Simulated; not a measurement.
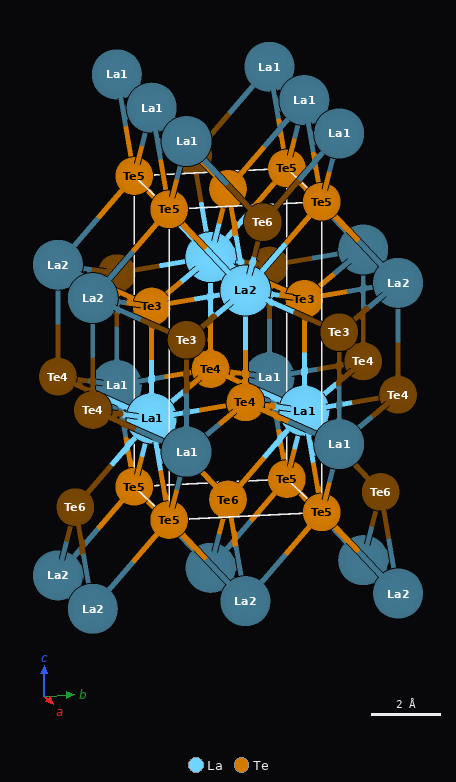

*The input geometry (ball-and-stick view of the cell of the calculation, seen slightly off an axis; neighbours outside the cell are drawn fainter; atoms are numbered from 1 in the order of the input). An atom can appear more than once, as a periodic image.*

## LaTe$_{2}$: single-point calculation

LaTe$_{2}$ (P4/nmm, 6 atoms in the cell), computed with DFT, PBE, plane waves, PAW, no spin polarisation.

The structure was built on a prototype by a generator; it need not be a known phase. Figures and captions count atoms from 1; the log counts them from 0 in places.

## Input file
```yaml
crystal:
  lattice:
    - [4.5662495633, 0.0, 0.0]
    - [0.0, 4.5662495633, 0.0]
    - [0.0, 0.0, 9.283296442]
  atoms:
    - { symbol: La, position: [0.5, 0.0, 0.2734674212] }
    - { symbol: La, position: [0.0, 0.5, 0.7265325788] }
    - { symbol: Te, position: [0.5, 0.0, 0.6336562075] }
    - { symbol: Te, position: [0.0, 0.5, 0.3663437925] }
    - { symbol: Te, position: [0.0, 0.0, 0.0] }
    - { symbol: Te, position: [0.5, 0.5, 0.0] }
basis:
  ecutwfc: "250 eV"
kpoints:
  mp_grid: { grid: [8, 8, 4] }
hamiltonian:
  xc: pbe
scf:
  occupations: { method: gaussian, width: 0.05 }
  convergence: { dr2_threshold: 1.0e-11 }
output:
  forces: true
  eigenvalues: true
  stress: true
accuracy: low
```

Command:
```bash
dft run input.yaml --threads 8 --pin off --max-ram 14336MiB --backend cpu --events-out ev --progress --plain --runs-dir out
```

## The program's output
```
Warning: basis.ecutwfc = 250 eV is below the records' recommended 420 eV, and the density's cutoff is lower with it unless basis.ecutrho_ratio is high enough to keep the records' density cutoff: compare with a run at a higher cutoff
Engine: dft, x86_64-unknown-linux-gnu
Pseudopotentials: kind: paw
Pseudopotential: La, paw, valence charge 11, recommended cutoff 420 eV (normal), La.paw
Pseudopotential: Te, paw, valence charge 16, recommended cutoff 420 eV (normal), Te.paw
Functional definition: PBE
  parameter kappa = 0.804
  parameter beta = 0.06672455060314922
  exchange = pbe_x(kappa = kappa, mu = beta*pi^2/3)
  correlation = pbe_c(beta = beta)
Crystal: 6 atoms, lattice volume = 193.563 Å³
Basis set: ecut = 250 eV, 1731 PW (Γ), exchange–correlation on 48×48×96 points (8 copies of the dense FFT grid, shifted against one another)
Bands: 52, of which v1, the nominal top of the filled ones, is band 43 counted from 1 (42 counted from 0)
Symmetry: 16 space group operations
Space group: P4/nmm (ITA 129), of the structure as read, at distance tolerance 5.8e-5 Å
k-points: 45 of 256
Non-local potential: La, projectors of the file, l = 0: 3, l = 1: 2, l = 2: 2, l = 3: 3
Non-local potential: Te, projectors of the file, l = 0: 2, l = 1: 2, l = 2: 2, l = 3: 2
PAW form: soft (Blöchl's): semilocal exchange-correlation on the pseudo side does not see the compensation charge
PAW one-centre angular grid: La, 590 points (default); XC on 64 Gauss nodes
PAW one-centre angular grid: Te, 590 points (default); XC on 64 Gauss nodes
Initial density: superposition of atomic densities (neutral atoms: chi_scale 0, normalization atom), corrected by the library's trained network
Initial wavefunctions: pseudopotential atomic-orbital guess
Functional: x = pbe(κ = 0.804, μ = 0.2195149727645171), c = pbe(β = 0.06672455060314922)
SCF iter   1: F=—  HF=-40424.640565 eV  |F-HF|=—  |Δ(HF+E_count)|=         —  Δρ=1.05e-2  dr2=1.04e-1  ethr=1.77e-3  ⟨swp⟩=6.9  Hψ=8536  notcnv=0
preconditioner: auto → Resta (q_TF=auto, 2.383 Å⁻¹)  ε∞=4.1  [insulator: Δε(μ)=0.054 eV  Ē_g=9.884 eV  σ=0.050 eV  W_gap=0.52  n_scr=46 (ndim 8)  ℏωp=17.3 eV  f_vac=0.000  D(μ)=2.34/eV (n_scr^D=8)  ε∞_Penn≈4.1]
SCF iter   2: F=—  HF=-40424.555471 eV  |F-HF|=—  |Δ(HF+E_count)|=   8.51e-2  Δρ=4.46e-3  dr2=1.59e-2  ethr=1.21e-4  ⟨swp⟩=3.0  Hψ=5043  notcnv=0  defer=156
preconditioner: auto → Kerker (q_TF=auto, 2.383 Å⁻¹)  [metal: Δε(μ)=0.048 eV  Ē_g=9.817 eV  σ=0.050 eV  W_gap=0.46  n_scr=46 (ndim 8)  ℏωp=17.3 eV  f_vac=0.000  D(μ)=2.36/eV (n_scr^D=8)]
SCF iter   3: F=—  HF=-40424.551677 eV  |F-HF|=—  |Δ(HF+E_count)|=   3.79e-3  Δρ=1.03e-3  dr2=1.44e-3  ethr=1.85e-5  ⟨swp⟩=2.5  Hψ=4404  notcnv=0  defer=156
SCF iter   4: F=—  HF=-40424.551909 eV  |F-HF|=—  |Δ(HF+E_count)|=   2.32e-4  Δρ=1.41e-4  dr2=8.73e-5  ethr=1.67e-6  ⟨swp⟩=2.0  Hψ=3460  notcnv=0  defer=156
SCF iter   5: F=—  HF=-40424.552951 eV  |F-HF|=—  |Δ(HF+E_count)|=   1.04e-3  Δρ=5.54e-5  dr2=3.09e-5  ethr=1.02e-7  ⟨swp⟩=2.5  Hψ=3398  notcnv=0  defer=156
SCF iter   6: F=—  HF=-40424.552949 eV  |F-HF|=—  |Δ(HF+E_count)|=   1.98e-6  Δρ=1.85e-5  dr2=5.76e-6  ethr=3.60e-8  ⟨swp⟩=2.0  Hψ=2524  notcnv=0  defer=156
SCF iter   7: F=—  HF=-40424.552948 eV  |F-HF|=—  |Δ(HF+E_count)|=   1.00e-6  Δρ=6.93e-6  dr2=6.76e-7  ethr=6.70e-9  ⟨swp⟩=2.0  Hψ=2902  notcnv=0  defer=156
SCF iter   8: F=—  HF=-40424.552948 eV  |F-HF|=—  |Δ(HF+E_count)|=   6.42e-8  Δρ=3.02e-6  dr2=5.08e-8  ethr=7.86e-10  ⟨swp⟩=2.0  Hψ=2772  notcnv=0  defer=156
SCF iter   9: F=—  HF=-40424.552948 eV  |F-HF|=—  |Δ(HF+E_count)|=   1.84e-9  Δρ=1.13e-6  dr2=8.52e-9  ethr=5.91e-11  ⟨swp⟩=2.2  Hψ=3618  notcnv=0  defer=156
SCF iter  10: F=—  HF=-40424.552948 eV  |F-HF|=—  |Δ(HF+E_count)|=  1.60e-10  Δρ=3.79e-7  dr2=6.05e-10  ethr=9.90e-12  ⟨swp⟩=2.8  Hψ=4060  notcnv=0  defer=156
SCF iter  11: F=—  HF=-40424.552948 eV  |F-HF|=—  |Δ(HF+E_count)|=  5.82e-11  Δρ=1.23e-7  dr2=4.92e-11  ethr=1.00e-12  ⟨swp⟩=2.0  Hψ=2858  notcnv=0  defer=156
SCF iter  12: F=-40424.552948 eV  HF=-40424.552948 eV  |F-HF|=1.46e-11  |Δ(HF+E_count)|=  1.46e-11  Δρ=3.42e-8  dr2=2.95e-12  ethr=1.00e-12  ⟨swp⟩=14.2  Hψ=12136  notcnv=0
SCF 1 converged in 12 iterations: F = -40424.552948 eV  dr2 = 2.95e-12
  greatest PAW one-centre occupation: 1.008 electrons in one spin orbital (limit 2), on the Te atom at site 5 (counted from 0), in its partial waves of l = 2
```

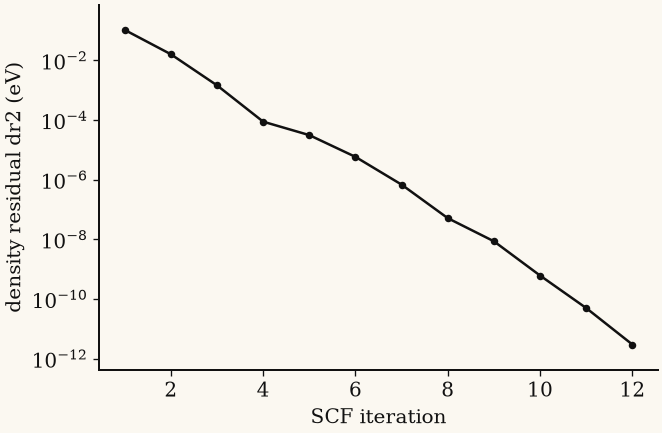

*Convergence of the self-consistent field: density residual dr2 against the SCF iteration.*

The residual falls at every step.

```
SCF converged after 12 iterations
Free energy (F): -40424.552948 eV
Harris-Foulkes:  -40424.552948 eV  (|F-HF|=1.46e-11)
Internal energy: -40424.550068 eV  (E = F + TS)
E sigma→0 (E₀):  -40424.551508 eV
Entropy (-TS):   -0.002879 eV (-0.480 meV/atom)
Fermi energy:    10.822125 eV
--- Per-component energies (eV) ---
  E_band       = -1041.866589
  E_kinetic    = 1126.481461
  E_local      = -5630.725447  (includes V_loc(G=0)·N_el)
  E_nonlocal   = -1055.384888
  E_hartree    = 3448.147473
  E_xc         = -780.222934
  E_vxc        = -717.250436  (∫ρ·V_xc dr)
  E_paw        = -29484.291763  (= ΣΔE_a)
  E_vpaw       = -1661.266848  (= ΣTr[D̂ρ^β])
  E_aug_tail   = -0.015349  (compensation charges beyond the density's cutoff)
  E_ewald      = -8048.538622
  E_smearing   = -0.002879  (= −TS)
  E_closure    = 0.000000  (closes the sum)
  Σ components = -40424.552948   (vs F -40424.552948, Δ=0.00e0)
--- Forces (eV/Å), atoms counted from 1 ---
  atom   1  La     0.00000000     0.00000000     0.01154217
  atom   2  La     0.00000000     0.00000000    -0.01154217
  atom   3  Te     0.00000000     0.00000000     0.00773084
  atom   4  Te     0.00000000     0.00000000    -0.00773084
  atom   5  Te     0.00000000     0.00000000     0.00000000
  atom   6  Te     0.00000000     0.00000000    -0.00000000
  max |Σ_I F_I| component: 8.67e-19 eV/Å
--- Stress (GPa, compression-positive) ---
       -0.011025       0.000000       0.000000
        0.000000      -0.011025       0.000000
        0.000000       0.000000      -0.013387
  P = ⅓ Tr σ = -0.0118 GPa (-0.118 kbar)
--- Band table (eV; the first three rows and the last of 45) ---
  k-point 0: bands = ["-26.8263", "-26.8193", "-26.7955", "-26.7660", "-26.7375", "-26.7375", "-26.7060", "-26.7060", "-26.6965", "-26.6853", "-25.9477", "-25.9378", "-25.9134", "-25.9133", "-25.9075", "-25.9073", "-25.9073", "-25.9067", "-25.9067", "-25.9038", "-22.5029", "-22.5002", "-6.3527", "-6.1856", "-6.1452", "-6.1452", "-6.1283", "-6.1283", "-2.0794", "-0.2055", "0.1568", "1.2165", "6.4210", "6.5166", "6.5166", "7.5127", "8.5555", "8.5945", "8.5945", "9.6728", "9.6728", "10.3549", "10.6349", "11.5042", "11.5042", "11.8062", "12.0870", "12.2845", "12.2845", "12.3145", "12.3332", "12.4224"]
  k-point 1: bands = ["-26.8328", "-26.8266", "-26.8010", "-26.7841", "-26.7374", "-26.7374", "-26.7211", "-26.7211", "-26.6928", "-26.6842", "-25.9554", "-25.9398", "-25.9270", "-25.9201", "-25.9201", "-25.9171", "-25.9134", "-25.9102", "-25.9102", "-25.8991", "-22.5040", "-22.5011", "-6.3279", "-6.2144", "-6.1457", "-6.1457", "-6.1317", "-6.1317", "-2.0458", "-0.2993", "0.2054", "1.2165", "6.4188", "6.5171", "6.5171", "7.7614", "8.5314", "8.5728", "8.5728", "9.7017", "9.7017", "9.8054", "10.7990", "11.5375", "11.5375", "11.8918", "11.9694", "12.2622", "12.2622", "12.2936", "12.3752", "12.3773"]
  k-point 2: bands = ["-26.8372", "-26.8224", "-26.7902", "-26.7896", "-26.7188", "-26.7188", "-26.7115", "-26.7115", "-26.6905", "-26.6772", "-25.9536", "-25.9314", "-25.9286", "-25.9169", "-25.9117", "-25.9105", "-25.9105", "-25.8934", "-25.8918", "-25.8918", "-22.5021", "-22.5008", "-6.2774", "-6.2623", "-6.1416", "-6.1416", "-6.1340", "-6.1340", "-2.0101", "-0.3808", "0.2403", "1.2169", "6.4160", "6.5200", "6.5200", "8.2005", "8.5093", "8.5540", "8.5540", "9.1348", "9.7341", "9.7341", "11.0447", "11.5660", "11.5660", "11.6265", "12.1725", "12.2195", "12.2195", "12.3396", "12.4056", "12.4286"]
  k-point 44: bands = ["-26.8245", "-26.8245", "-26.8141", "-26.8141", "-26.7370", "-26.7370", "-26.7094", "-26.7094", "-26.7021", "-26.7021", "-25.9450", "-25.9450", "-25.9416", "-25.9416", "-25.9212", "-25.9212", "-25.9117", "-25.9117", "-25.9067", "-25.9067", "-22.4889", "-22.4889", "-6.2852", "-6.2852", "-6.2768", "-6.2768", "-6.1882", "-6.1882", "-0.4493", "-0.4493", "0.1126", "0.1126", "5.0995", "5.0995", "7.3395", "7.3395", "7.7952", "7.7952", "8.7640", "8.7640", "9.0248", "9.0248", "12.2288", "12.2288", "12.2618", "12.2618", "12.2859", "12.2859", "12.3214", "12.3214", "12.3972", "12.3972"]
```

## Results in brief

| quantity | value |
| --- | --- |
| outcome | converged |
| space group (tolerance 0.01 Å) | P4/nmm (129) |
| electrons treated | 86 |
| free energy | −40424.5529 eV |
| Fermi energy | 10.822 eV |
| gap on the k-point mesh | none (metallic) |
| pressure | −0.01 GPa |
| largest force (length of the vector) | 0.012 eV/Å |
| hardware | 8 threads of AMD EPYC (Zen 5), 32 GiB of memory available, shared host |
| wall time | 0.96 s (CPU time 6.4 s) |
| peak memory | 0.69 GiB |

## Remarks

Settings chosen away from the usual ones: accuracy set to low; scf.convergence.dr2_threshold set to 1e-11; basis.ecutwfc set to 250 eV (from 420). These settings are looser than, or depart from, a standard set-up, so the numbers are not reference values for this system. The program warns: the cutoff is below the recommended one. The input asks for low accuracy.
